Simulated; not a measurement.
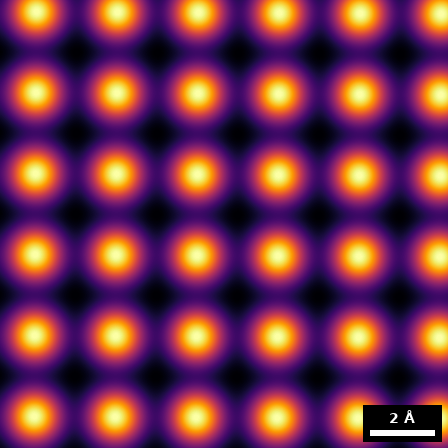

Dark-field STEM-like image of ZnS (Fm-3m, No. 225). Simulated incoherent Z contrast: every atom adds Z^1.8 spread by a probe of 1.30 Å full width; channelling and multiple scattering are left out. The display is stretched by a gamma of 0.8; percentages refer to the linear signal. Model: the end point of a relaxation with DFT, PAW plane waves, r2scan; the starting structure was generated, so it need not be a known form of this composition.

```
Zn S
1.0
     5.05915    0.00000    0.00000
     0.00000    5.05915    0.00000
     0.00000    0.00000    5.05915
Zn S
4 4
Direct
  0.00000 0.00000 0.00000
  0.00000 0.50000 0.50000
  0.50000 0.00000 0.50000
  0.50000 0.50000 0.00000
  0.50000 0.00000 0.00000
  0.50000 0.50000 0.50000
  0.00000 0.00000 0.50000
  0.00000 0.50000 0.00000
```

**Which beam direction gives this image, [001], [211], [111] or [210]? (Directions equivalent by symmetry count as one.)**

[001]. The projected cells are 2.53 × 2.53 Å, 90° for [001]; 1.79 × 2.92 Å, 90° for [211]; 2.07 × 2.07 Å, 120° for [111]; 1.13 × 2.53 Å, 90° for [210], and the image repeats as the [001] one does.

The run behind this (2 atoms in its input) took 12 s on 2 threads of Arm Neoverse V1, with a peak memory of 0.43 GiB. Command: `dft run input.yaml --threads 2 --pin off --max-ram 2560MiB --backend cpu --events-out ev --progress --plain --runs-dir out`. The host was shared with other jobs. The program was a development build.
